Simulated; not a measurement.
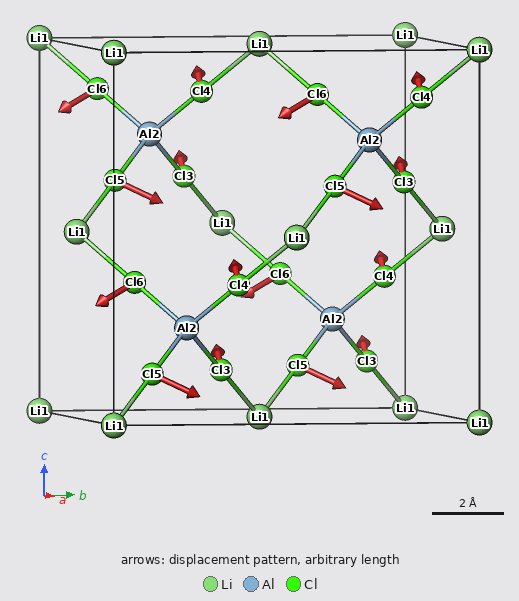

One vibrational mode of solid LiAlCl$_{4}$ (a generated structure) at the zone centre. Displacements are drawn as red arrows; their common scale and sign are arbitrary. The picture is a ball-and-stick view of the conventional cell (4 times the calculation's cell), seen from a free direction. Lengths and directions refer to the drawn axes.

Computed with DFT PBE, scalar-relativistic, plane waves, PAW.

The input:
```yaml
crystal:
  lattice:
    - [0.0, 5.2584475111, 5.2584475111]
    - [5.2584475111, 0.0, 5.2584475111]
    - [5.2584475111, 5.2584475111, 0.0]
  atoms:
    - { symbol: Li, position: [0.0, 0.0, 0.0] }
    - { symbol: Al, position: [0.25, 0.25, 0.25] }
    - { symbol: Cl, position: [0.1316902483, 0.1316902483, 0.1316902483] }
    - { symbol: Cl, position: [0.1316902483, 0.1316902483, 0.604929255] }
    - { symbol: Cl, position: [0.1316902483, 0.604929255, 0.1316902483] }
    - { symbol: Cl, position: [0.604929255, 0.1316902483, 0.1316902483] }
basis:
  ecutwfc: 420
kpoints:
  mp_grid: { grid: [4, 4, 4] }
hamiltonian:
  xc: pbe
scf:
  occupations: { method: fixed }
output:
  eigenvalues: true
phonons:
  method: dfpt
  dielectric: true
  rigid_motions: translations
  eigenvectors: true
```

Launched with:
```bash
dft run input.yaml --threads 1 --pin off --max-ram 2048MiB --backend cpu --events-out ev --progress --plain --runs-dir out
```

Frequencies are those without the non-analytic (LO–TO) term.

**What mode is this, and where does it lie in the spectrum?**

This is the T₁ mode (triply degenerate; one member of the set is drawn) at 48i cm⁻¹, the lowest optical level, silent by symmetry (neither infrared- nor Raman-active). The Li and Al atoms stay at rest; atoms of one kind move against one another, with no net shift of their sublattice; the Cl–Li, Al–Cl bond lengths don't change to first order, so for these it is a bending, tilting or sliding motion. The frequency is imaginary, so the structure is unstable against this distortion. Freezing in the drawn pattern lowers the space group from F-43m to Cm (No. 8).

Timing: the PBE phonon run behind this took 2.1 min (wall time) on one thread of Arm Neoverse V1, with a peak memory of 1.1 GiB. The host was shared, and the program was a development build.
